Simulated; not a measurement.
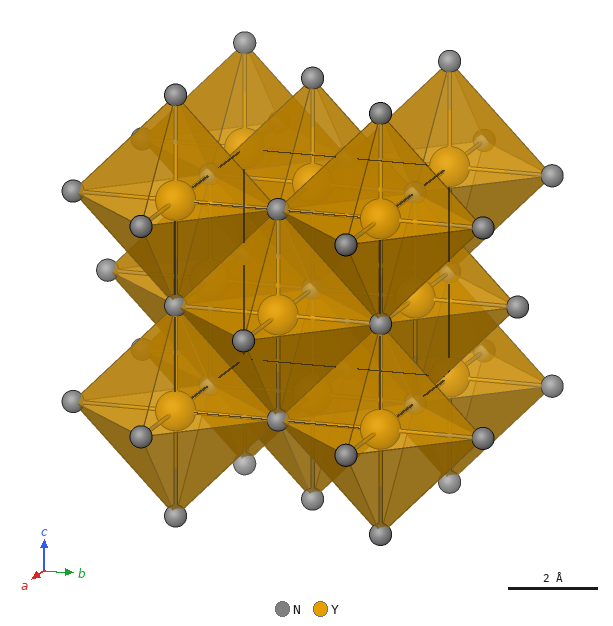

A polyhedral rendering, viewed slightly off an axis. The wireframe shows the drawn cell (a repeat of the simulation cell). Some atoms of the next cells are drawn as well.

YN, a = 4.896 Å, b = 4.896 Å, c = 4.896 Å, α = 90.00°, β = 90.00°, γ = 88.93°. Strictly the space group is Immm (No. 71, within 0.01 Å). It is a distorted form of a face-centred cubic structure, space group Fm-3m (No. 225) within 0.25 Å: rock salt (NaCl type). Provenance: a structure type filled with these elements by a generator (whether the compound takes this form wasn't checked). The cell was then strained or its atoms displaced on purpose. A calculation with the program used it as input.

This one geometry was computed with an electronic-structure code (DFT, plane waves, PAW) at three levels of theory: r2SCAN, HSE06 and PBE. It was relaxed with r2SCAN and then strained.

Which level gives the highest pressure at this volume, and what does that say about its equilibrium volume?

Answer. Highest: PBE (1.0 GPa), which points to the largest equilibrium volume. Lowest, with the smallest volume: HSE06 (-1.4 GPa). Levels within 0.5 GPa of each other can't be told apart.

How does the band gap change with the level of theory?

Answer. PBE: a gap of 0.16 eV, indirect; r2SCAN: a gap of 0.54 eV, indirect; HSE06: a gap of 1.05 eV, indirect.

Collect the results in a table.

Answer.
| level | cutoff (eV) | k-mesh of the run's cell | gap (eV) | pressure (GPa) |
| --- | --- | --- | --- | --- |
| r2SCAN | 500 | 10×10×10 | 0.54 | 0.0 |
| HSE06 | 420 | 6×6×6 | 1.05 | -1.4 |
| PBE | 420 | 10×10×10 | 0.16 | 1.0 |

Gaps are taken on the k-mesh, the band path or extra points of each run.

Wall time of the runs with 2 atoms in the input: PBE single point, 1.9 s; r2SCAN single point, 5.3 s; HSE06 single point, 35 s. They ran on 4 threads of Arm Neoverse N1. Launch command: `dft run input.yaml --threads 4 --pin off --max-ram 3686MiB --backend cpu --events-out ev --progress --plain --runs-dir out`. This isn't a like-for-like benchmark. The hosts were shared, so the times are rough. The program was a development build.
